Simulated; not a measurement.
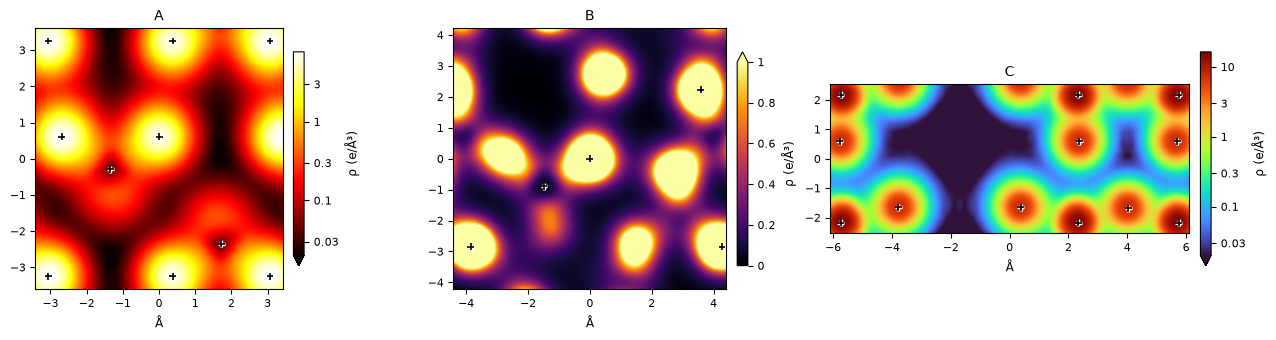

The valence electron density of 3 systems, each on a plane through atoms (crosses mark nuclei in the plane).

All numbers below come from DFT, r2SCAN, plane-wave PAW, default files, scalar-relativistic, frozen cores.

System 1: V2O5, the (100) plane of the conventional cell. Space group Pmmn; not relaxed (largest force 0.6 eV/Å); computed without spin polarisation.

System 2: Si3N4, the (111) plane of the conventional cell. Space group P6₃/m.

```
Si N
1.0
     7.59500    0.00000    0.00000
    -3.79750    6.57746    0.00000
     0.00000    0.00000    2.90230
Si N
6 8
Direct
  0.76732 0.17356 0.25000
  0.59376 0.76732 0.75000
  0.82644 0.59376 0.25000
  0.23268 0.82644 0.75000
  0.40624 0.23268 0.25000
  0.17356 0.40624 0.75000
  0.02936 0.32975 0.25002
  0.69961 0.02936 0.75002
  0.67025 0.69961 0.25002
  0.97064 0.67025 0.75002
  0.30039 0.97064 0.25002
  0.32975 0.30039 0.75002
  0.33333 0.66667 0.74990
  0.66667 0.33333 0.24990
```

System 3: SiO2, the (110) plane of the conventional cell. Space group P4₁2₁2; not relaxed (largest force 0.4 eV/Å); computed pressure about 5 GPa in this cell.

Q: Which map belongs to which system?

A: Panel A is system 3, SiO2: the plane holds Si and O. Si–O (1.62 Å): ρ at the midpoint is about 1.3 e/Å³. Panel B is system 2, Si3N4: the plane holds Si and N. Si–N (1.73 Å): ρ at the midpoint is about 1.1 e/Å³. Panel C is system 1, V2O5: the plane holds V and O. V–O (1.58 Å): ρ at the midpoint is about 2 e/Å³.

Time and hardware: 3 timed runs behind this (inputs of 12 to 14 atoms) took 7.7 to 23 s of wall time each, on one thread of AMD EPYC 9R45 (Zen 5). Launch command: `dft run input.yaml --threads 1 --pin off --max-ram 3072MiB --backend cpu --events-out ev --progress --plain --runs-dir out`. The hosts were shared with other jobs. The program was a development build.
